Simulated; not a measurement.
TiO2

Input

```
crystal:
  lattice:
    - [2.9579872909, 2.9e-09, 0.0]
    - [-1.478993648, 2.5616921365, 0.0]
    - [0.0, 0.0, 5.1179043118]
  atoms:
    - { symbol: Ti, position: [0.0, 0.0, 0.0] }
    - { symbol: O, position: [0.6666666667, 0.3333333333, 0.8123356864] }
    - { symbol: O, position: [0.3333333333, 0.6666666667, 0.1876643136] }
kpoints:
  mp_grid: { grid: [12, 12, 4] }
hamiltonian:
  xc: r2scan
  dispersion: rvv10
scf:
  occupations: { method: fermi_dirac, width: 0.03 }
relax:
  f_tol: 0.01
  cell: {}
  max_steps: 120
output:
  write_density: true
  write_potential: true
  elf: true
  volumetric_format: npy
```

Launched as:

```sh
dft run input.yaml --threads 2 --pin off --max-ram 2211MiB --backend cpu --events-out ev --progress --plain --runs-dir out
```

Below, planes, directions and counts refer to the conventional cell (a = 2.97 Å, b = 2.97 Å, c = 4.52 Å, α = 90.00°, β = 90.00°, γ = 120.00°).

The fields are those of the relaxed geometry.

Space group P-3m1; a cell that goes back to a database of computed crystals (as listed there, or changed since), not necessarily the ambient phase; started from the ZrS2-164 prototype, which need not be the ambient phase; computed without spin polarisation.

These are results of DFT, r2SCAN+rVV10, plane waves, PAW, not measurements.

The density is the valence pseudo-density of a PAW calculation; it isn't the true density close to the nuclei.

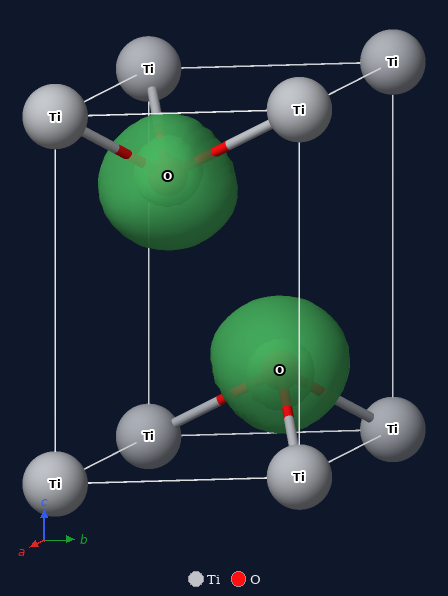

Figure 1. Isosurface of the ELF at 0.75 (green), seen slightly off an axis. Only the valence region is drawn (cores and ρ < 0.01 e/Å³ removed). Sticks mark near contacts.

**Where are the electrons localised?**

The surface consists of two regions wrapped around O (the valence shell of each), counted in one cell of 3 atoms. Regions shared between cells count once. Profiles from the grid: Ti–O (1.96 Å): the ELF peaks at about 0.80 in the valence shell of O, 0.6 Å from its nucleus, and is about 0.20 at the midpoint: no localised pair shows between them.

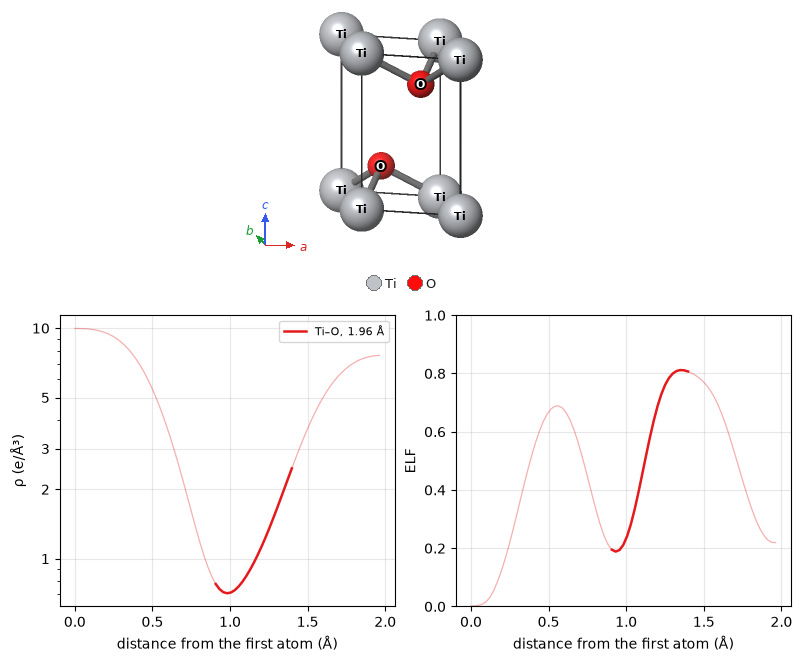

Figure 2. Valence pseudo-density and ELF along straight lines between neighbouring atoms. Thin, pale parts lie inside the atomic spheres. The structure is drawn too.

**What can be read from the curves?**

Ti–O (1.96 Å): ρ is about 0.71 e/Å³ halfway; the ELF peaks at about 0.80 in the valence shell of O, 0.6 Å from its nucleus, and is about 0.20 at the midpoint: no shared electron pair shows on this line.

**Does the calculation make it a metal, or give it a gap?**

It is gapped, with a Kohn–Sham gap of 2.9 eV on the k-point mesh (the band edges may lie off the mesh, which would make the gap smaller).

Cost: the r2SCAN+rVV10 relaxation behind this (3 atoms in its input) took 29 s of wall time on 2 threads of Arm Neoverse V2, with a peak memory of 0.5 GiB. The host was shared with other jobs. The program was a development build.
